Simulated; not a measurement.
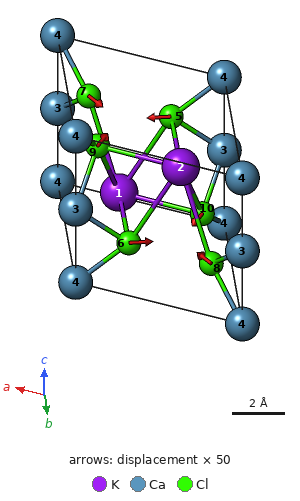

This is a relaxation of a crystal of KCaCl₃ (built on the KVCl3-194 type type). The starting structure is drawn; red arrows show the displacements (the part carried along by the change of the cell is left out), magnified 50 times.

A ball-and-stick model of the cell of the calculation, seen from a free direction.

Method: DFT, r2SCAN+rVV10, plane waves, PAW.

Input file:
```yaml
crystal:
  lattice:
    - [7.1148552193, 0.0, 0.0]
    - [-3.5574276096, 6.1616453641, 0.0]
    - [0.0, 0.0, 6.8177206748]
  atoms:
    - { symbol: K, position: [0.6666666667, 0.3333333333, 0.25] }
    - { symbol: K, position: [0.3333333333, 0.6666666667, 0.75] }
    - { symbol: Ca, position: [0.0, 0.0, 0.5] }
    - { symbol: Ca, position: [0.0, 0.0, 0.0] }
    - { symbol: Cl, position: [0.3371041519, 0.168552076, 0.75] }
    - { symbol: Cl, position: [0.6628958481, 0.831447924, 0.25] }
    - { symbol: Cl, position: [0.831447924, 0.168552076, 0.75] }
    - { symbol: Cl, position: [0.168552076, 0.831447924, 0.25] }
    - { symbol: Cl, position: [0.831447924, 0.6628958481, 0.75] }
    - { symbol: Cl, position: [0.168552076, 0.3371041519, 0.25] }
kpoints:
  mp_grid: { grid: [6, 6, 4] }
hamiltonian:
  xc: r2scan
  dispersion: rvv10
scf:
  occupations: { method: fermi_dirac, width: 0.03 }
relax:
  f_tol: 0.01
  cell: {}
  max_steps: 120
```

Launched with:
```bash
dft run input.yaml --threads 4 --pin off --max-ram 4608MiB --backend cpu --events-out ev --progress --plain --runs-dir out
```

> Which element moves most?

Chlorine: up to 0.020 Å, against 0.000 Å for potassium.

> What happened in the run?

After 4 accepted moves (5 points after the start) the energy has fallen by 0.7 meV per atom. Largest force component: 0.12 eV/Å at the start, 0.0004 eV/Å at the end. The pressure goes from 0.11 to 0.00 GPa. The SCF was repeated once at an unchanged geometry on a basis and grid sized afresh for the cell, which shifted the energy by less than 0.05 meV per atom at most. The largest moves relative to the cell, 0.020 Å, are those of Cl5, Cl6, Cl7, Cl8, Cl9 and Cl10. Cl5 goes along [2 1 0]. K and Ca stay in place. The volume changes by −0.8 %, with a = b 7.115 → 7.111 Å (0.0 %), c 6.818 → 6.768 Å (−0.7 %). Among the contacts that change: K1–Cl5 3.968 → 3.936 Å, Ca3–Ca4 3.409 → 3.384 Å, Ca3–Cl10 2.687 → 2.694 Å. The space group stays P6_3/mmc (No. 194).

The r2SCAN+rVV10 relaxation behind this (10 atoms in its input) needed 1.9 min of wall time on 4 threads of Arm Neoverse N1, with a peak memory of 1.8 GiB. The host was shared with other jobs. The program was a development build.
